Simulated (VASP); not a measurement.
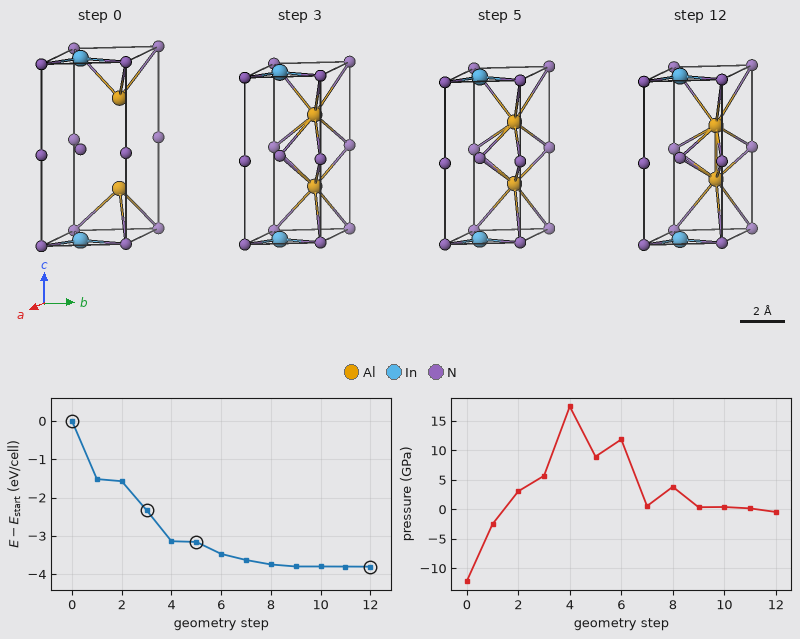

Frames of a relaxation of a crystal of Al2InN3 (a generated structure, set up in P-6m2), marked on the history of the run. The picture is a ball-and-stick view of the cell of the calculation, seen slightly off an axis.

The run lets cell and atoms move.

These are results of Kohn-Sham DFT of a periodic cell, PBE, VASP PAW PBE potentials, recommended (VASP), not measurements.

The input:
```
PREC     = Normal         # precision mode
ENCUT    = 520            # plane-wave cutoff, eV
EDIFF    = 1E-4           # SCF threshold, eV
ISMEAR   = 0              # smearing method
SIGMA    = 0.15           # smearing width, eV
LREAL    = F              # projectors in reciprocal space
LASPH    = T              # aspherical terms in the spheres
NELM     = 60             # most SCF steps
ALGO     = Fast           # electronic algorithm
ISIF     = 3              # what is computed and relaxed
LWAVE    = F              # write WAVECAR
LCHARG   = F              # write CHGCAR
GGA      = PE             # functional
IBRION   = 2              # ionic algorithm
NSW      = 24             # ionic steps
EDIFFG   = -0.08          # ionic threshold
```

Command:
```bash
cat potpaw_PBE.64/Al/POTCAR potpaw_PBE.64/In_d/POTCAR potpaw_PBE.64/N/POTCAR > POTCAR
mpirun -np 1 vasp_std > vasp.out
```

### Describe the path.

The largest moves relative to the cell, 0.64 Å, are those of Al atoms. N and In stay in place. The drawn cell changes as follows: a = b 3.906 → 3.605 Å (−7.7 %), c 8.510 → 7.639 Å (−10.2 %); the volume changes by −23.6 %. Some distances before and after: Al–Al 4.226 → 2.515 Å, Al–N 3.091 → 2.431 Å, Al–N 3.110 → 3.301 Å, In–N 2.255 → 2.081 Å. The space group stays P-6m2 (No. 187). After 12 geometry steps the energy has fallen by 3.803 eV per cell of the calculation. The largest force component goes from 1.8 to 0.022 eV/Å. Pressure: −12.18 GPa at the start and −0.43 GPa at the end. The volume changes by over a tenth within one run on a fixed set of plane waves, so the end point should be relaxed again from the new cell. From step 0 to 3: Al atoms move most (0.26 Å), volume −26.6 %, energy −2.329 eV per cell of the calculation. From step 3 to 5: Al atoms move most (0.19 Å), volume −3.8 %, energy −0.828 eV per cell of the calculation. From step 5 to 12: Al atoms move most (0.19 Å), volume +8.2 %, energy −0.646 eV per cell of the calculation.

Limits of the set-up: layers or molecules are held without a dispersion correction, so any spacing between them is unreliable.

Run time: the PBE cell relaxation behind this (6 atoms in its input) took 1.8 min (wall time) on one MPI rank of Intel Xeon Platinum 8488C (Sapphire Rapids). The host was shared, so the time is rough.
